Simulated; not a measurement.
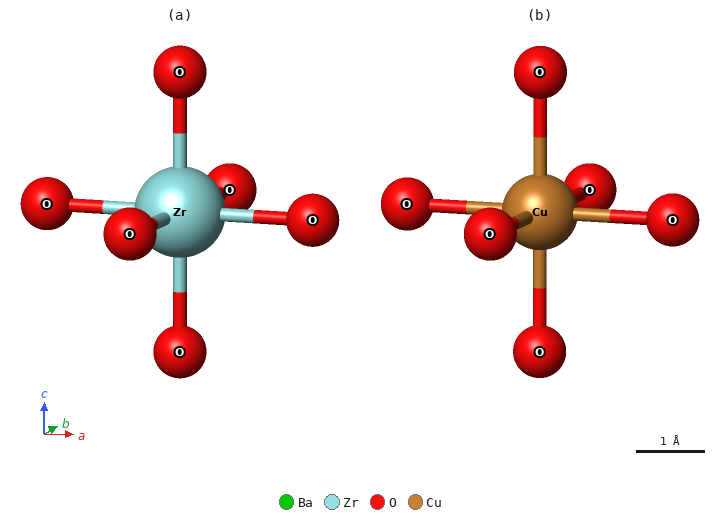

Left: perfect BaZrO₃. Right: the same region with one point defect, after relaxing the atoms in a supercell of 40 sites. The picture is a ball-and-stick view of the atoms within 3.3 Å of one point, seen slightly off an axis.

Method: DFT, PBEsol, PAW, plane waves. Settings: plane-wave cutoff 420 eV; k-point mesh 1 × 1 × 1; mesh shifted by (0.25, 0.25, 0.25); collinear spin. Fermi-Dirac smearing of 0.01 eV. A uniform background neutralises the charged cell. The axes drawn are those of the host's conventional cell.

> Which defect is it?

A zirconium atom is replaced by copper.

The charge state of the cell is −1.

> How does the lattice respond?

In the host the Zr atom has 6 O at 2.09 Å; the Cu atom ends with 6 O at 2.09 Å. Of the host's atoms, a barium atom moves furthest from its site, by 0.10 Å. The cell's net moment is 2.00 μB.

Limits of the set-up: the periodic images lie only 8.4 Å apart, so the values are limited by the cell's size; the cell is charged, on a uniform background, and energies carry no finite-size correction.

A run of the PBEsol relaxation behind this (40 atoms in its input) took 61 s (wall time) on 7 threads of Arm Neoverse V2. Launch command: `dft run in.yaml --threads 7 --pin off --max-ram 13300MiB --runs-dir r --events-out ev --progress --plain`. The machine was shared, so the time is rough. The program was a development build.
